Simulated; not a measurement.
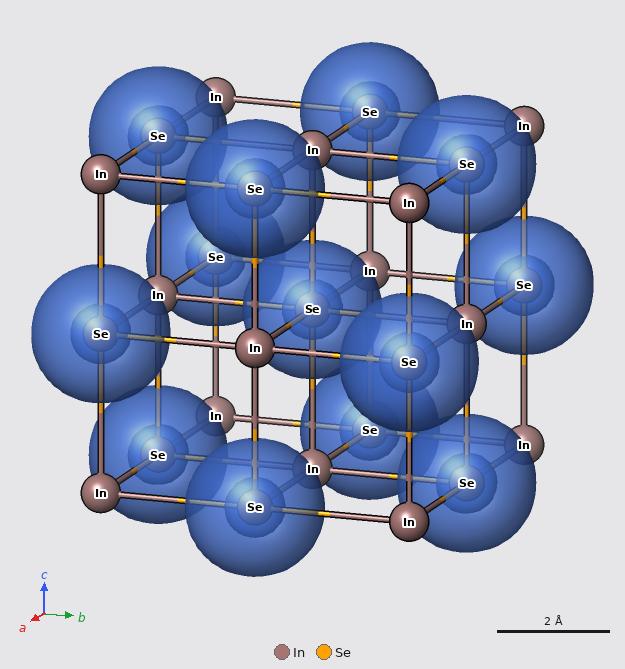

The picture shows: InSe. Isosurface of the electron localisation function at 0.65 (blue), seen slightly off an axis. Only the valence region is drawn (cores and ρ < 0.01 e/Å³ removed). Sticks mark near contacts.

Space group Fm-3m; a structure generated by program, which may or may not match a known phase; computed without spin polarisation.

Theory: DFT PBE, scalar-relativistic, plane waves, PAW.

Q: Identify the bonds, lone pairs and shells in this picture.

A: At this value the surface marks out four regions wrapped around Se (the valence shell of each), counted in one cell of 8 atoms. Regions shared between cells count once. Profiles from the grid: In–Se (2.96 Å): the ELF is about 0.40 at the midpoint and 0.20 at its lowest between the atoms.

Q: How much charge does the calculation move between the atoms?

A: Electrons move from In towards Se. Bader charges: In +0.81 and Se −0.81 e.

Q: Does the calculation make it a metal, or give it a gap?

A: It has no gap at the Fermi level in this calculation.

Timing: a run of the PBE single point behind this (2 atoms in its input) needed 40 s of wall time on one thread of Intel Xeon Platinum 8375C (Ice Lake), with a peak memory of 0.48 GiB. The host was shared with other jobs. The program was a development build.
